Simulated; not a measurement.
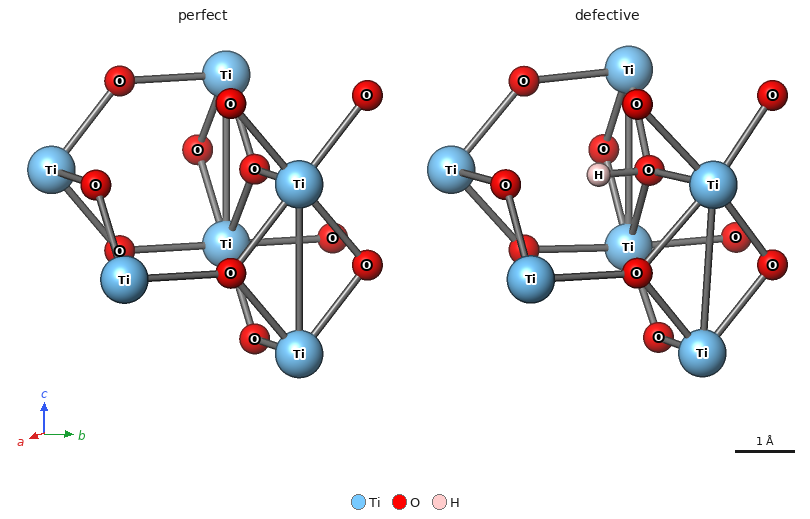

Left: perfect TiO2. Right: the same region with one point defect, after relaxing the atoms in a supercell of 72 sites. Style: ball-and-stick. Shown: the atoms within 3.3 Å of one point, slightly off an axis.

These are results of DFT, PBEsol, PAW, plane waves, not measurements. (plane-wave cutoff 420 eV; k-point mesh 1 × 1 × 1; mesh shifted by (0.25, 0.25, 0.25); collinear spin) Fermi-Dirac smearing of 0.01 eV. A uniform background neutralises the charged cell. The axes drawn are those of the host's conventional cell.

Which defect is it?

An extra hydrogen atom is put between the host's atoms (an interstitial).

The charge state of the cell is −1.

How does the lattice respond?

The H atom starts at a place that has, in the undisturbed host, about 1 O at 1.29 Å around it and ends with 1 O at 1.00 Å. Of the host's atoms, an oxygen atom moves furthest from its site, by 0.22 Å. The H atom itself moves about 1.68 Å from where it was put, the exact value depending on how a shift of the host is counted. The cell's net moment is 2.00 μB.

Limits of the set-up: the cell is charged, on a uniform background, and energies carry no finite-size correction.

Cost: the PBEsol relaxation behind this (73 atoms in its input) took 22 s of wall time on one NVIDIA GB200 GPU, with 8 threads of Arm Neoverse V2. Launch command: `dft run in.yaml --threads 8 --pin off --max-ram 118750MiB --runs-dir r --events-out ev --progress --plain --backend cuda --devices 0, --max-vram 170GiB`. The machine was shared, so the time is rough. The program was a development build.
